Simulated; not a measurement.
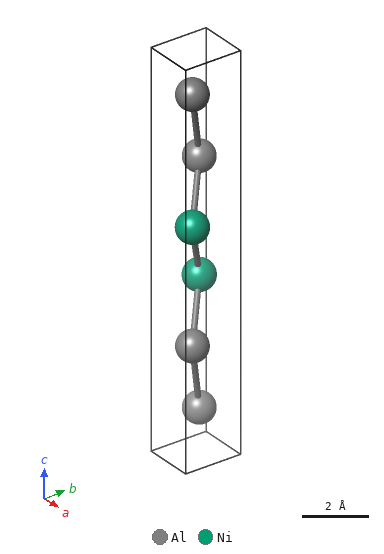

Shown here is a ball-and-stick view of the crystal, taken slightly off an axis. The lines enclose the conventional unit cell; boundary atoms appear with their images. Cell: a = 2.77 Å, b = 2.77 Å, c = 12.87 Å, α = 90.00°, β = 90.00°, γ = 120.00°.

Provenance: a structure type filled with these elements by a generator (whether the compound takes this form wasn't checked). Earlier steps of the study may have refined or changed the cell and positions. It went into a calculation with the program.

Notes on the structure:

Answer. The structure is one of Al2Ni. It is primitive hexagonal, space group P-3m1 (No. 164). Content of the cell: 4 Al, 2 Ni (Z = 2). With all contacts inside bonding distance counted, the coordination numbers are Al 12 and Ni 12.

Theory: DFT PBE, scalar-relativistic, plane waves, PAW. Numerical settings: a kinetic-energy cutoff of 420 eV, 18×18×4 k-points, Gaussian smearing of 0.1 eV, no spin polarisation (a spin-restricted run, not always the ground state).

Does it come out as a metal, or with a gap?

Answer. No gap: in this calculation bands cross the Fermi level.

What are the atomic charges by Bader's partition?

Answer. Al -0.01 to +0.90 e; Ni -0.90 e.

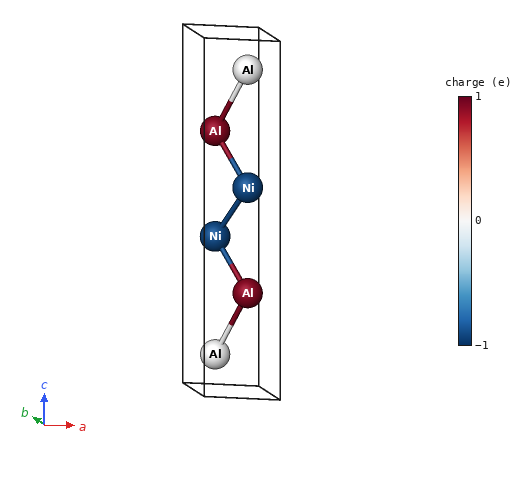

The atoms coloured by those charges. The run's cell of 6 atoms is drawn.

Is the structure relaxed at this level of theory?

Answer. Yes. All forces vanish to within 0.01 eV/Å. The pressure is 0.0 GPa, close to zero.

Run time: the PBE single point behind this (6 atoms in its input) took 83 s on one thread of Intel Xeon 6975P-C (Granite Rapids), with a peak memory of 0.78 GiB. Command: `dft run input.yaml --threads 1 --pin off --max-ram 2560MiB --backend cpu --events-out ev --progress --plain --runs-dir out`. The host was shared with other jobs. The program was a development build.
